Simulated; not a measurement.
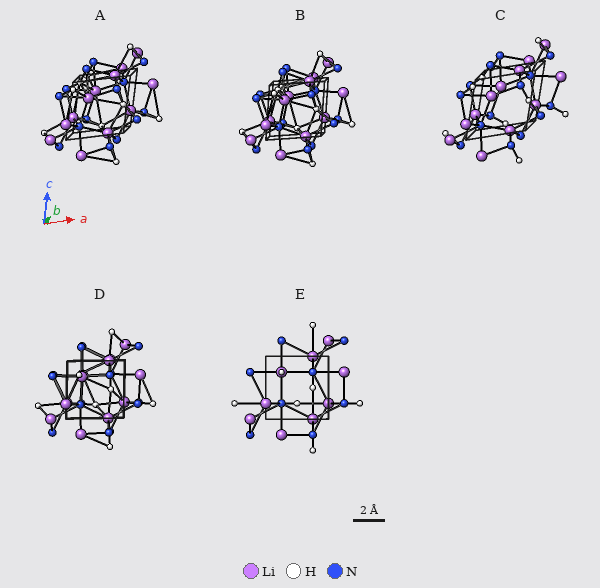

5 geometries from one relaxation of a crystal of Li$_{3}$H$_{3}$N$_{2}$ (built on the V3Cr3Si2-155 type type), in shuffled order. The picture is a ball-and-stick view of the cell of the calculation, seen along the b axis.

The calculation used DFT, PBEsol, plane waves, PAW. Set-up: plane-wave cutoff 420 eV; k-point mesh 6 × 6 × 6; occupations fermi dirac; smearing width 0.03 eV; no spin polarisation; cell and atoms relaxed; force threshold 0.01 eV/Å; at most 120 steps.

Q: Order the frames from highest to lowest energy.

A: E, D, B, A, C. They are steps 0, 2, 5, 8, 19, at +972 meV per atom, +743 meV per atom, +267 meV per atom, +45.2 meV per atom relative to the last. The largest moves relative to the cell, 0.97 Å, are those of H atoms. By element the largest moves are H 0.97 Å, N 0.56 Å, Li 0.30 Å. The drawn cell changes as follows: a = b = c 4.048 → 3.977 Å (−1.8 %), α 90.0° → 70.7°, β 90.0° → 70.7°, γ 90.0° → 70.7°; the volume changes by −18.2 %. Near-neighbour distances that change, for instance: H–N 2.265 → 1.353 Å, H–Li 2.480 → 1.735 Å, Li–Li 2.479 → 2.962 Å, H–Li 2.024 → 2.362 Å. New near contacts form, among them: H–Li (2.48 → 1.73 Å). Bond angles that change, for instance: Li–N–Li 113.7° → 84.1°, N–Li–N 101.5° → 130.8°, N–Li–N 101.6° → 78.2°. The space group stays R32 (No. 155). The energy falls by 972 meV per atom in 16 accepted moves (19 points after the start). Largest force component: 0.53 eV/Å at the start, 0.00028 eV/Å at the end. The pressure goes from −17.21 to 0.01 GPa. At 3 points the geometry stayed and the basis and grid were re-selected for the new cell (energy shift of 11.8 meV per atom at most each time).

Cost: the PBEsol relaxation behind this (8 atoms in its input) took 22 s of wall time on 4 threads of Arm Neoverse V1, with a peak memory of 0.39 GiB. The command was `dft run input.yaml --threads 4 --pin off --max-ram 4608MiB --backend cpu --events-out ev --progress --plain --runs-dir out`. The host was shared, so the time is rough. The program was a development build.
